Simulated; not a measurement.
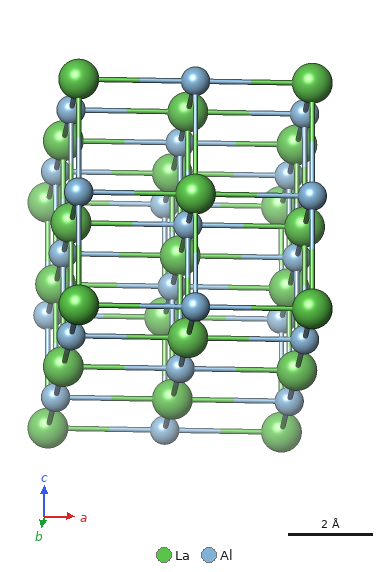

A crystal of LaAl (a generated structure, set up in Fm-3m) (coarse preliminary run), before the relaxation. A ball-and-stick model of the conventional cell (4 times the calculation's cell), repeated 1 × 2 × 1 with one cell outlined, seen from a free direction. Lengths and directions refer to the drawn axes.

Method: DFT PBE, scalar-relativistic, plane waves, PAW.

Input
```yaml
crystal:
  lattice:
    - [0.0, 2.81690796, 2.81690796]
    - [2.81690796, 0.0, 2.81690796]
    - [2.81690796, 2.81690796, 0.0]
  atoms:
    - { symbol: La, position: [0.0, 0.0, 0.0] }
    - { symbol: Al, position: [0.5, 0.5, 0.5] }
basis:
  ecutwfc: 420
kpoints:
  mp_grid: { grid: [6, 6, 6] }
hamiltonian:
  xc: pbe
scf:
  occupations: { method: gaussian, width: 0.1 }
  lower_state_search: "off"
output:
  forces: true
  stress: true
  eigenvalues: true
relax:
  adjacent_minimum: "off"
  f_tol: 0.04
  max_steps: 70
  cell: { stress_tol: 0.4 }
```

Launched with:
```bash
dft run input.yaml --threads 1 --pin off --max-ram 2560MiB --backend cpu --events-out ev --progress --plain --runs-dir out
```

### What does the optimiser find from here?

No atom moves by more than 0.005 Å relative to the cell. The volume changes by +47.1 %, with a = b = c 5.634 → 6.407 Å (+13.7 %). Near-neighbour distances that change, for instance: La1–Al2 2.817 → 3.204 Å. The space group stays Fm-3m (No. 225). The energy falls by 1.366 eV per cell of the calculation in 5 accepted moves (7 points after the start). All forces vanish by symmetry, so only the cell relaxes. The pressure goes from 26.83 to 0.05 GPa. At 2 points the geometry stayed and the basis and grid were re-selected for the new cell (energy shift of 22.5 meV per cell of the calculation at most each time). The run took 6.2 s on 1 thread of Arm Neoverse V2, on a shared host, peak memory 0.32 GiB.

Step by step:

```csv
step,"E − E(0), meV/atom","pressure, GPa","volume, Å³/atom",note
0,0.00,26.83,22.352,
1,-420.02,13.79,25.783,
2,-629.91,4.77,29.548,
3,-670.00,0.71,32.015,
4,-671.07,0.06,32.486,
5,-682.34,0.52,32.486,"same geometry, new basis"
6,-682.99,0.05,32.877,
7,-683.03,0.05,32.877,"same geometry, new basis"
```

Final geometry:

```xyz
2
Lattice="0.0000 3.2035 3.2035 3.2035 0.0000 3.2035 3.2035 3.2035 0.0000" Properties=species:S:1:pos:R:3 pbc="T T T"
La    0.0000    0.0000    0.0000
Al    3.2035    3.2035    3.2035
```

After the run, drawn alike:

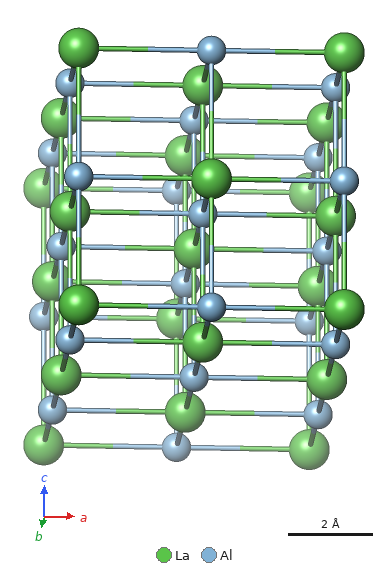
